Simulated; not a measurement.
System: Ta (space group Fm-3m).

How it was computed, with an electronic-structure code: plane-wave DFT, scalar-relativistic PAW made under PBE with cores redone for the functional, no dispersion; the given relaxed cell is scaled uniformly, energy at zero smearing counts from the unscaled cell, pressure at the given Fermi-Dirac smearing is positive in compression. All runs: no spin polarisation.

```json
{"setting": "wave cutoff", "value": "420 eV"}
{"setting": "smearing width", "value": "0.1 eV"}
```

Settings that differ: PBEsol: k mesh 21×21×21; RPBE: k mesh 14×14×14; V(given) differs: PBEsol 18.21 Å³/atom, RPBE 19.16 Å³/atom.

Predict the energy change per atom against V/V(given), with one curve for each functional. The cases: PBEsol; RPBE.

The fitted equilibrium volumes, smallest first, are PBEsol 18.20, RPBE 19.15 Å³/atom. The fitted bulk moduli, smallest first, are RPBE 183, PBEsol 203 GPa.

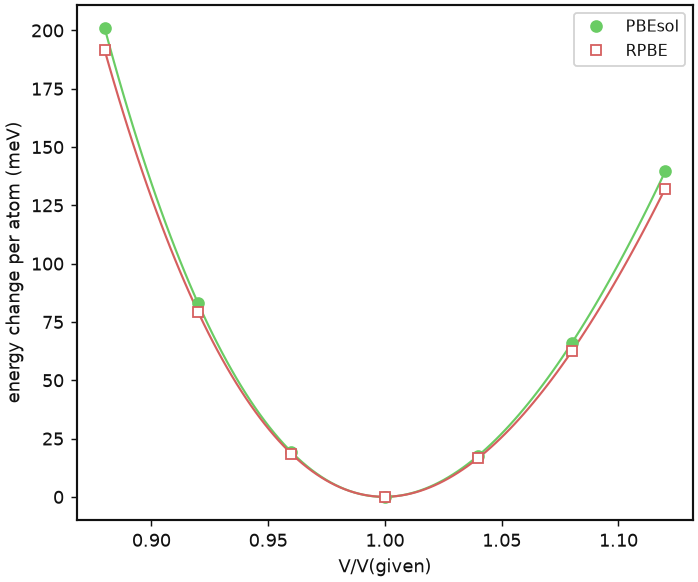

Wall-clock times: RPBE equation of state (7 runs), 0.73 to 1.1 s each; PBEsol equation of state (7 runs), 2.1 to 3 s each. They ran on 2 threads (processor not recorded). Each time covers all that its run computed. The program was a development build.
